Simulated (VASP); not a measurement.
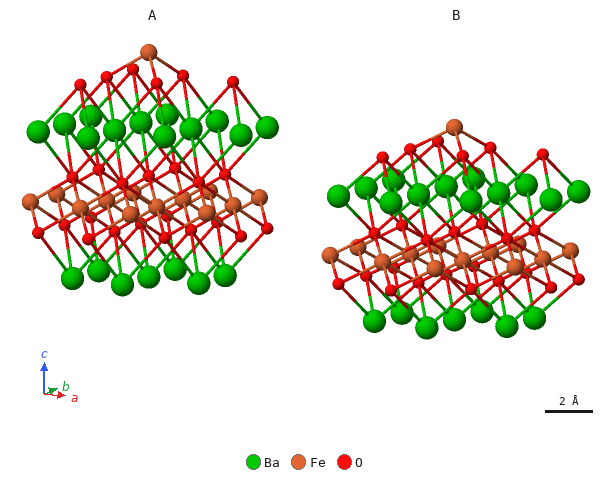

Two geometries of crystalline BaFeO2 (a generated structure, set up in R-3m), drawn at one scale. One is the start of a relaxation, the other its converged end. The picture is a ball-and-stick view of the atoms within 5.8 Å of the atom that moves most (axes of the conventional cell (3 times the calculation's cell)), seen slightly off an axis. Lengths and directions refer to the drawn axes.

The calculation used VASP, Kohn-Sham DFT of a periodic cell, PBE, VASP PAW PBE potentials, recommended. Set-up: plane-wave cutoff 520 eV; k-point mesh 5 × 5 × 5; occupations gaussian; smearing width 0.15 eV; collinear spin.

Q: Which one is relaxed?

A: Structure B is the relaxed one. The run lets cell and atoms move. The largest moves relative to the cell, 0.050 Å, are those of O atoms. Ba and Fe stay in place. The drawn cell changes as follows: a = b 3.350 → 3.513 Å (+4.9 %), c 19.500 → 16.705 Å (−14.3 %); the volume changes by −5.8 %. Among the contacts that change: Ba–Fe 3.782 → 3.445 Å, Ba–O 2.864 → 2.685 Å, Ba–Ba 3.350 → 3.513 Å, Fe–O 2.244 → 2.272 Å. Among the angles between lasting bonds that change: O–Ba–O 71.6° → 81.7°, O–Ba–O 108.4° → 98.3°, Ba–O–Ba 71.6° → 81.7°. The space group stays R-3m (No. 166). Over 7 geometry steps the energy falls by 153 meV per atom. The largest force component goes from 0.25 to 0.042 eV/Å. The pressure goes from −8.37 to 0.07 GPa. It ran on 1 thread of Intel(R) Xeon(R) Platinum 8488C (Sapphire Rapids), on a shared host.

Limits of the set-up: only the magnetic order of this start and cell was tried (total moment 4.0 μB per cell).

The PBE cell relaxation behind this (4 atoms in its input) took 5.1 min of wall time on one MPI rank of Intel Xeon Platinum 8488C (Sapphire Rapids). Launch command: `mpirun -np 1 vasp_std > vasp.out`. The machine was shared with other jobs, which can slow a run.
